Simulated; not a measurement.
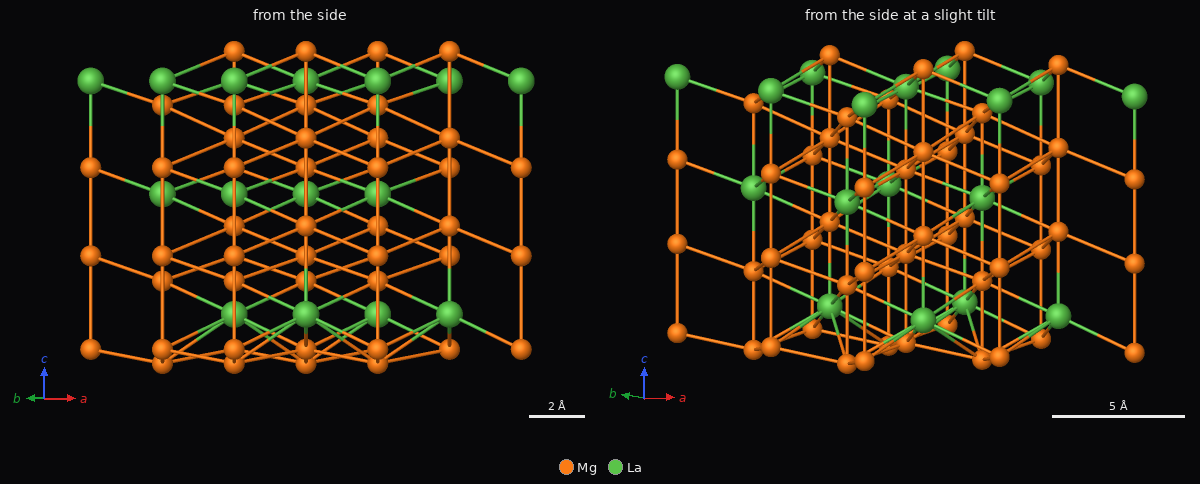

A ball-and-stick picture of a periodic slab, seen from the side and from the side at a slight tilt. The surface normal points up in side views; the vacuum is left out. 2×2 cells are drawn in the plane, with atoms at the edges repeated.

The cell holds 3 La, 9 Mg. The slab was cut from bulk LaMg3 (Fm-3m).

**What is its extent along the surface normal?**

About 11 Å from the lowest to the highest atom.

**Which crystal face is exposed?**

(1 1 1).

Electronic-structure method: DFT PBEsol, scalar-relativistic, plane waves, PAW. Parameters: a basis cut at 420 eV, Brillouin-zone sampling on a 9×9×1 mesh, Gaussian smearing of 0.1 eV, no spin polarisation.

**How large is the work function at the top and at the bottom?**

3.64 eV at the top and 3.74 eV at the bottom.

Source of the structure: a structure type filled with these elements by a generator (whether the compound takes this form wasn't checked); a slab was cut from it. The atoms were relaxed in a fixed cell with DFT PBEsol, scalar-relativistic, plane waves, PAW.

The PBEsol relaxation behind this (12 atoms in its input) took 2.4 min (wall time) on 4 threads of Arm Neoverse V1, with a peak memory of 1.5 GiB. The command was `dft run input.yaml --threads 4 --pin off --max-ram 10240MiB --backend cpu --events-out ev --progress --plain --runs-dir out`. The host was shared, and the program was a development build.
